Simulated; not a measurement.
# Band-structure calculation, with input and output: KI

The run: band-structure calculation of KI (2 atoms in the cell). Method and program: DFT, r2SCAN, plane waves, PAW, no spin polarisation.

The structure was built on a prototype by a generator. The geometry comes from this level: r2SCAN (a point of a series of strains). It belongs to a series of runs on one base structure; here: epitaxial_111 strain +1.0%. Figures and captions count atoms from 1; the log counts them from 0 in places.

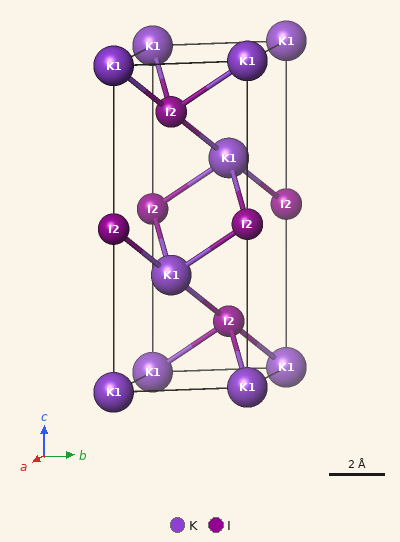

*The structure (ball-and-stick view of the cell 3 times as large as that of the calculation, set on its symmetry axes, seen slightly off an axis; atoms are numbered from 1 in the order of the input). An atom can appear more than once, as a periodic image.*

**The input**
```yaml
crystal:
  lattice:
    - [-0.0472391067, 3.5324879519, 3.5324879519]
    - [3.5324879519, -0.0472391067, 3.5324879519]
    - [3.5324879519, 3.5324879519, -0.0472391067]
  atoms:
    - { symbol: K, position: [0.0, 0.0, 0.0] }
    - { symbol: I, position: [0.5, 0.5, 0.5] }
kpoints:
  mp_grid: { grid: [6, 6, 6] }
  band_path:
    path:
      - [0.0, 0.0, 0.0]
      - [0.5, 0.0, 0.5]
      - [0.625, 0.25, 0.625]
      - [0.375, 0.375, 0.75]
      - [0.5, 0.5, 0.5]
      - [0.5, 0.25, 0.75]
    npoints: 1
hamiltonian:
  xc: r2scan
scf:
  occupations: { method: fixed }
  n_extra_bands: 4
output:
  forces: true
  stress: true
  eigenvalues: true
  write_density: true
  write_potential: true
  elf: true
  volumetric_format: npy
```

Launch command:
```bash
dft run input.yaml --threads 4 --pin off --max-ram 4608MiB --backend cpu --events-out ev --progress --plain --runs-dir out
```

**The program's output**
```
scf.n_extra_bands = 4 over 13 filled bands (N_el = 26.0): the run solves 17 bands
Engine: dft, x86_64-unknown-linux-gnu
Pseudopotentials: kind: paw
Pseudopotential: K, paw, valence charge 9, recommended cutoff 500 eV (meta_gga), K.paw
Pseudopotential: I, paw, valence charge 17, recommended cutoff 500 eV (meta_gga), I.paw
Functional definition: r2SCAN
  parameter k0 = 0.174
  parameter k1 = 0.065
  parameter a1 = 4.9479
  exchange = r2scan_x(k0 = k0, k1 = k1, a1 = a1)
  correlation = r2scan_c
Crystal: 2 atoms, lattice volume = 89.928 Å³
Basis set: ecut = 500 eV, 2247 PW (Γ), exchange–correlation on 160×160×160 points (64 copies of the dense FFT grid, shifted against one another)
Bands: 17, of which v1, the nominal top of the filled ones, is band 13 counted from 1 (12 counted from 0)
Symmetry: 12 space group operations
Space group: R-3m (ITA 166), of the structure as read, at distance tolerance 4.5e-5 Å
k-points: 32 of 216
Non-local potential: K, projectors of the file, l = 0: 3, l = 1: 2, l = 2: 2
Non-local potential: I, projectors of the file, l = 0: 2, l = 1: 2, l = 2: 2, l = 3: 2
PAW form: soft (Blöchl's): semilocal exchange-correlation on the pseudo side does not see the compensation charge
PAW frozen core: K, regenerated for the run's functional (the file was generated under x = pbe(κ = 0.804, μ = 0.2195149727645171), c = pbe(β = 0.06672455060314922))
PAW frozen core: I, regenerated for the run's functional (the file was generated under x = pbe(κ = 0.804, μ = 0.2195149727645171), c = pbe(β = 0.06672455060314922))
PAW one-centre angular grid: K, 302 points (default); XC on 160 Gauss nodes
PAW one-centre angular grid: I, 590 points (default); XC on 160 Gauss nodes
Initial density: superposition of atomic densities (neutral atoms: chi_scale 0, normalization atom), corrected by the library's trained network
Initial wavefunctions: pseudopotential atomic-orbital guess
Functional: x = r2scan, c = r2scan; τ floored in thin density (d = 2e-4 eV/Å³)
SCF iter   1: F=—  HF=-9073.911915 eV  |F-HF|=—  |Δ(HF+E_count)|=         —  Δρ=2.49e-3  dr2=3.56e-3  dr2_τ=6.29e-4  ethr=1.77e-3  ⟨swp⟩=5.1  Hψ=2632  notcnv=0  defer=57
preconditioner: auto → none  [insulator: Δε(μ)=4.548 eV  Ē_g=14.527 eV  n_scr=14 (ndim 8)  ℏωp=14.7 eV  f_vac=0.149  ε∞_Penn≈2.0]
SCF iter   2: F=—  HF=-9073.920471 eV  |F-HF|=—  |Δ(HF+E_count)|=   8.56e-3  Δρ=9.70e-4  dr2=3.81e-4  dr2_τ=4.06e-5  ethr=1.37e-5  ⟨swp⟩=4.2  Hψ=1291  notcnv=0  defer=64
SCF iter   3: F=—  HF=-9073.920615 eV  |F-HF|=—  |Δ(HF+E_count)|=   1.44e-4  Δρ=2.42e-4  dr2=2.00e-5  dr2_τ=3.92e-6  ethr=1.47e-6  ⟨swp⟩=2.0  Hψ=1025  notcnv=0  defer=63
SCF iter   4: F=—  HF=-9073.920642 eV  |F-HF|=—  |Δ(HF+E_count)|=   2.70e-5  Δρ=6.18e-5  dr2=5.49e-6  dr2_τ=2.84e-7  ethr=7.70e-8  ⟨swp⟩=3.0  Hψ=1202  notcnv=0  defer=63
iter 5 did not close the SCF: its close was put off for the readings that it lacked (scf_convergence_deferred on its scf_iter line)
SCF iter   5: F=-9073.920640 eV  HF=-9073.920640 eV  |F-HF|=6.71e-8  |Δ(HF+E_count)|=   2.10e-6  Δρ=7.60e-6  dr2=2.85e-8  dr2_τ=1.16e-8  ethr=2.11e-8  ⟨swp⟩=2.0  Hψ=960  notcnv=0  defer=63
SCF iter   6: F=-9073.920640 eV  HF=-9073.920640 eV  |F-HF|=5.68e-10  |Δ(HF+E_count)|=   6.82e-8  Δρ=2.26e-6  dr2=1.88e-9  dr2_τ=3.55e-10  ethr=1.10e-10  ⟨swp⟩=9.8  Hψ=4511  notcnv=0
SCF 1 converged in 6 iterations: F = -9073.920640 eV  dr2 = 1.88e-9
  greatest PAW one-centre occupation: 0.998 electrons in one spin orbital (limit 2), on the I atom at site 1 (counted from 0), in its partial waves of l = 2
NSCF: frozen V_eff on 6 k-points
SCF converged after 6 iterations
Free energy (F): -9073.920640 eV
Harris-Foulkes:  -9073.920640 eV  (|F-HF|=5.68e-10)
Internal energy: -9073.920640 eV  (E = F + TS)
E sigma→0 (E₀):  -9073.920640 eV
Fermi energy:    1.807577 eV
--- Per-component energies (eV) ---
  E_band       = -547.571834
  E_kinetic    = 442.536156
  E_local      = -2851.321160  (includes V_loc(G=0)·N_el)
  E_nonlocal   = -77.401416
  E_hartree    = 1349.855420
  E_xc         = -254.972313
  E_vxc        = -326.283138  (∫ρ·V_xc dr)
  E_paw        = -5627.503781  (= ΣΔE_a)
  E_vpaw       = -454.352577  (= ΣTr[D̂ρ^β])
  E_aug_tail   = -0.000034  (compensation charges beyond the density's cutoff)
  E_vtau       = 19.541238  (kinetic-family band-sum trace: ∫τ·v_τ [+ j·A + Jᵃ·Aᵃ] dr)
  E_ewald      = -2054.990382
  E_core_change = -0.123132  (= ΣΔE_core)
  E_smearing   = -0.000000  (= −TS)
  E_closure    = 0.000000  (closes the sum)
  Σ components = -9073.920640   (vs F -9073.920640, Δ=0.00e0)
--- Forces (eV/Å), atoms counted from 1 ---
  atom   1  K      0.00000000     0.00000000     0.00000000
  atom   2  I     -0.00000000    -0.00000000    -0.00000000
  max |Σ_I F_I| component: 1.67e-29 eV/Å
--- Stress (GPa, compression-positive) ---
       -0.101430       0.050903       0.050903
        0.050903      -0.101430       0.050903
        0.050903       0.050903      -0.101430
  P = ⅓ Tr σ = -0.1014 GPa (-1.014 kbar)
--- Band table (eV; the first three rows and the last of 32) ---
  k-point 0: bands = ["-41.8047", "-41.8047", "-41.8012", "-41.8012", "-41.7996", "-27.8460", "-10.5605", "-10.5578", "-10.5578", "-9.0031", "1.7570", "1.7570", "1.8076", "6.3325", "8.7925", "8.7925", "8.9492"]
  k-point 1: bands = ["-41.8047", "-41.8047", "-41.8012", "-41.8012", "-41.7996", "-27.8456", "-10.5965", "-10.5607", "-10.5581", "-8.9327", "1.3726", "1.6740", "1.7174", "6.9344", "8.7073", "9.0909", "9.2285"]
  k-point 2: bands = ["-41.8047", "-41.8047", "-41.8012", "-41.8012", "-41.7996", "-27.8447", "-10.6656", "-10.5619", "-10.5586", "-8.7975", "0.7566", "1.5188", "1.5589", "7.6486", "9.3205", "9.8190", "9.9465"]
  k-point 31: bands = ["-41.8047", "-41.8047", "-41.8011", "-41.8011", "-41.7996", "-27.8441", "-10.6981", "-10.5600", "-10.5600", "-8.7270", "0.5069", "1.4197", "1.4197", "7.7543", "10.1033", "10.4500", "10.4500"]
```

**File bands.tsv**
```
# k_distance	band_0	band_1	band_2	band_3	band_4	band_5	band_6	band_7	band_8	band_9	band_10	band_11	band_12	band_13	band_14	band_15	band_16
# fermi_ev = 1.807577
# lock_threshold_ev = 1e-6
# [0, 0, 0] at k_distance = 0.000000
# [0.5, 0, 0.5] at k_distance = 0.883554
# [0.625, 0.25, 0.625] at k_distance = 1.198026
# [0.375, 0.375, 0.75] at k_distance = 1.735448
# [0.5, 0.5, 0.5] at k_distance = 2.272870
# [0.5, 0.25, 0.75] at k_distance = 2.893432
# levels_relative_to = fermi_ev
# free_energy_ev = -9073.920640
# largest_residual_norms_ev = 6.818e-4 6.397e-4 6.620e-4 7.274e-4 7.851e-4 2.357e-3 1.037e-3 1.133e-3 9.207e-4 6.661e-4 1.384e-3 1.228e-3 1.227e-3 2.474e-3 9.801e-4 2.019e-3 1.538e-3
0.000000	-43.612256	-43.612256	-43.608747	-43.608747	-43.607218	-29.653584	-12.368091	-12.365385	-12.365385	-10.810719	-0.050591	-0.050591	0.000000	4.524947	6.984919	6.984919	7.141654
0.883554	-43.612270	-43.612235	-43.608744	-43.608699	-43.607193	-29.651170	-12.408059	-12.383148	-12.382523	-10.664577	-1.019896	-0.419973	-0.371419	5.378042	6.419664	8.792415	9.302256
1.198026	-43.612269	-43.612246	-43.608730	-43.608708	-43.607198	-29.651207	-12.425525	-12.400168	-12.376589	-10.611421	-0.875094	-0.753466	-0.428476	6.072387	7.304017	8.079599	8.997401
1.735448	-43.612269	-43.612246	-43.608730	-43.608708	-43.607198	-29.651207	-12.425525	-12.400168	-12.376589	-10.611421	-0.875094	-0.753466	-0.428476	6.072387	7.304017	8.079599	8.997401
2.272870	-43.612268	-43.612268	-43.608714	-43.608714	-43.607207	-29.651654	-12.505687	-12.367572	-12.367572	-10.534592	-1.300711	-0.387911	-0.387911	5.946747	8.295697	8.642389	8.642389
2.893432	-43.612265	-43.612247	-43.608732	-43.608711	-43.607195	-29.651178	-12.413773	-12.397410	-12.392883	-10.608742	-0.758499	-0.741376	-0.605451	6.924801	6.935928	7.305995	8.867412
```

**File v_z.tsv**
```
# z_ang	v_es[eV]	v_tot[eV]
# format = dft-planar-average/11
# xc	r2scan
# density_cutoff_ev	2000
# datasets	K=:simpson_from_first_knot:soft:shift=0	I=:simpson_from_first_knot:soft:shift=0
# lattice	-0.047239107	3.532487952	3.532487952
# lattice	3.532487952	-0.047239107	3.532487952
# lattice	3.532487952	3.532487952	-0.047239107
# sites	2
# site	19	0.000000000	0.000000000	0.000000000
# site	53	3.508868399	3.508868399	3.508868399
0.000000	1.575768e0	-5.673478e0
0.124898	1.659223e0	-5.627393e0
0.249796	1.906228e0	-5.418891e0
0.374694	2.305273e0	-4.989876e0
0.499592	2.832466e0	-4.377870e0
0.624489	3.444698e0	-3.646541e0
0.749387	4.075551e0	-2.908008e0
0.874285	4.639892e0	-2.259791e0
0.999183	5.051040e0	-1.770513e0
1.124081	5.233264e0	-1.562925e0
1.248979	5.151719e0	-1.697686e0
1.373877	4.860124e0	-2.110632e0
1.498775	4.473709e0	-2.727156e0
1.623673	4.110522e0	-3.425736e0
1.748570	3.856728e0	-4.026910e0
1.873468	3.750368e0	-4.420653e0
1.998366	3.785954e0	-4.601018e0
2.123264	3.923847e0	-4.625088e0
2.248162	4.101002e0	-4.568927e0
2.373060	4.246074e0	-4.497657e0
2.497958	4.301804e0	-4.465360e0
2.622856	4.246074e0	-4.497657e0
2.747754	4.101002e0	-4.568927e0
2.872652	3.923847e0	-4.625088e0
2.997549	3.785954e0	-4.601018e0
3.122447	3.750368e0	-4.420653e0
3.247345	3.856728e0	-4.026910e0
3.372243	4.110522e0	-3.425736e0
3.497141	4.473709e0	-2.727156e0
3.622039	4.860124e0	-2.110632e0
3.746937	5.151719e0	-1.697686e0
3.871835	5.233264e0	-1.562925e0
3.996733	5.051040e0	-1.770513e0
4.121630	4.639892e0	-2.259791e0
4.246528	4.075551e0	-2.908008e0
4.371426	3.444698e0	-3.646541e0
4.496324	2.832466e0	-4.377870e0
4.621222	2.305273e0	-4.989876e0
4.746120	1.906228e0	-5.418891e0
4.871018	1.659223e0	-5.627393e0
```

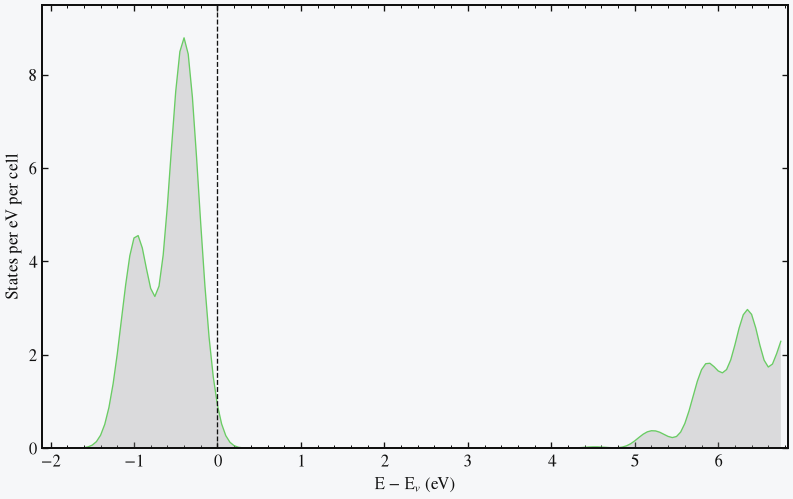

*Density of states (the curve is built from the levels of the k mesh with Gaussians 0.3 eV wide, which also blur the band edges), with energies from the valence-band top.*

There is a gap of 4.52 eV on the k-point mesh. Small ripples come from the finite k-point mesh.

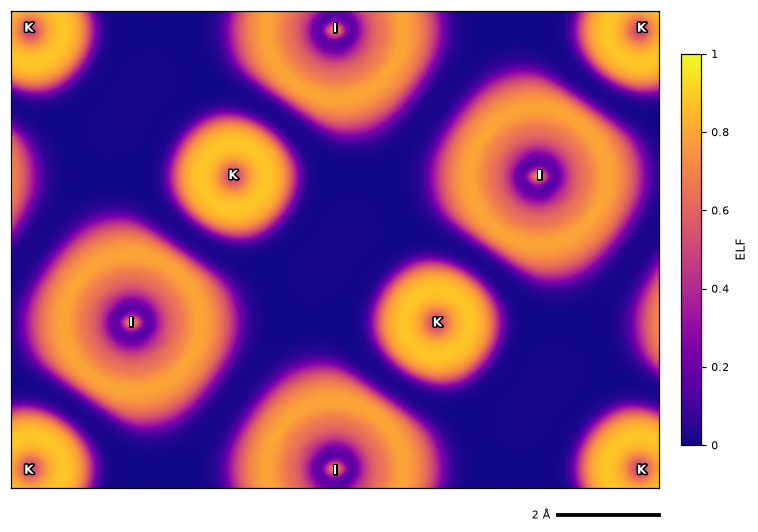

*Electron localisation function on the (110) plane of the conventional cell.*

Atoms in the plane: K and I. K–I (3.56 Å): the ELF peaks at about 0.80 in the valence shell of I, 1.3 Å from its nucleus, and drops to about 0 between the two atoms (a closed-shell, largely ionic contact). The strong features right at K lie inside the PAW spheres (semicore, d or f shells) and say nothing about bonding. The fields are those of the smooth PAW valence density.

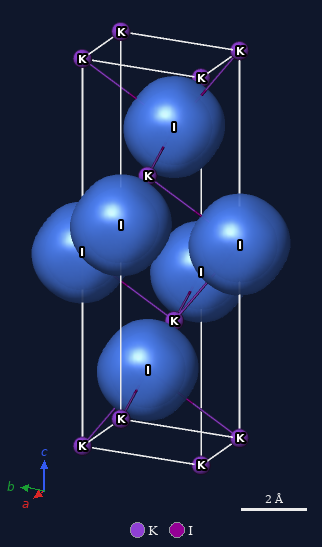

*Isosurface of the ELF at 0.75 (blue), seen at an oblique angle. Only the valence region is drawn (cores and ρ < 0.01 e/Å³ removed). Sticks mark near contacts. The outline is the cell set on symmetry axes.*

Values along some short contacts:

**Summary**

- outcome: converged
- space group (tolerance 0.01 Å): R-3m (166)
- electrons treated: 26
- free energy: −9073.9206 eV
- Fermi energy: 1.808 eV
- gap on the k-point mesh: 4.52 eV
- pressure: −0.10 GPa
- largest force (length of the vector): under 0.001 eV/Å
- hardware: 4 threads of AMD EPYC (Zen 3), 189 GiB of memory available, shared host
- wall time: 4.6 s (CPU time 15 s)
- peak memory: 0.68 GiB

**Notes**

Spin-orbit coupling is left out, which matters for I.
